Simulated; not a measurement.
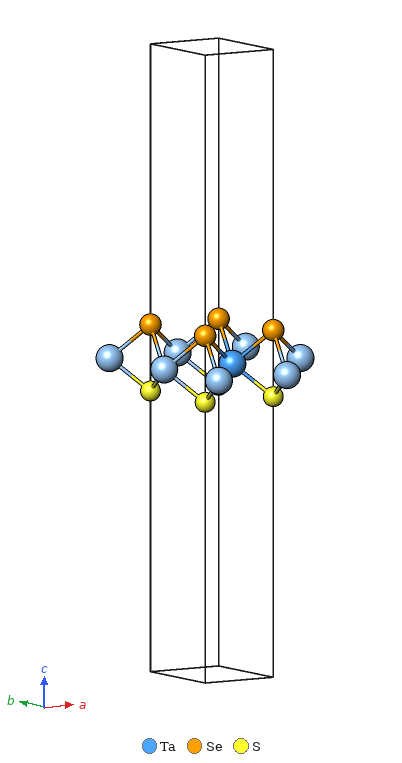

Drawn in the ball-and-stick manner and seen from the side at a slight tilt. The simulation cell is outlined; an atom on or near a face, edge or corner is repeated at each equivalent position. Periodic images bonded to atoms of the box are shown as well, in fainter colours.

```xyz
3
Lattice="3.4065 0.0000 0.0000 -1.7032 2.9501 0.0000 0.0000 0.0000 30.5351" Properties=species:S:1:pos:R:3 pbc="T T T"
Ta    1.7032    0.9834   15.1587
Se    3.4065    0.0000   16.8839
S     1.7032    2.9501   13.6512
```

Setup: DFT PBE, scalar-relativistic, plane waves, PAW; wavefunction cutoff 420 eV, an 18×18×1 k-point grid, Gaussian smearing of 0.1 eV, no spin polarisation.

What charge does Bader's analysis assign to each element?

Ta +1.66 e; Se -0.74 e; S -0.91 e.

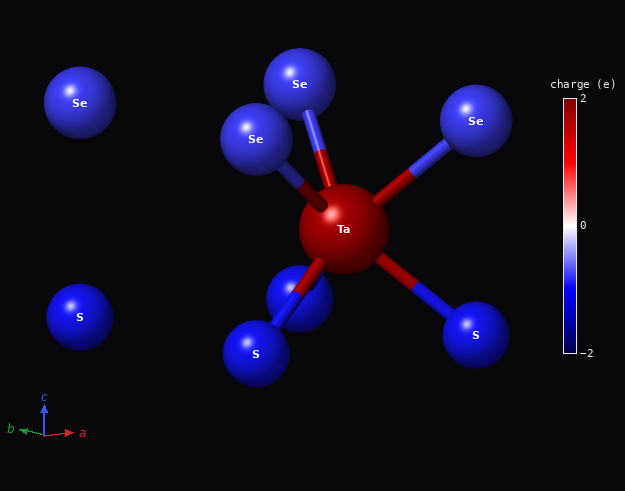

The atoms coloured by those charges.

Its origin is a structure type filled with these elements by a generator (whether the compound takes this form wasn't checked). Earlier steps of the study may have refined or changed the cell and positions. It went into a calculation with the program.

Run time: the PBE single point behind this (3 atoms in its input) took 3.4 min of wall time on one thread of Arm Neoverse N1, with a peak memory of 0.66 GiB. The command was `dft run input.yaml --threads 1 --pin off --max-ram 2048MiB --backend cpu --events-out ev --progress --plain --runs-dir out`. The host was shared, and the program was a development build.
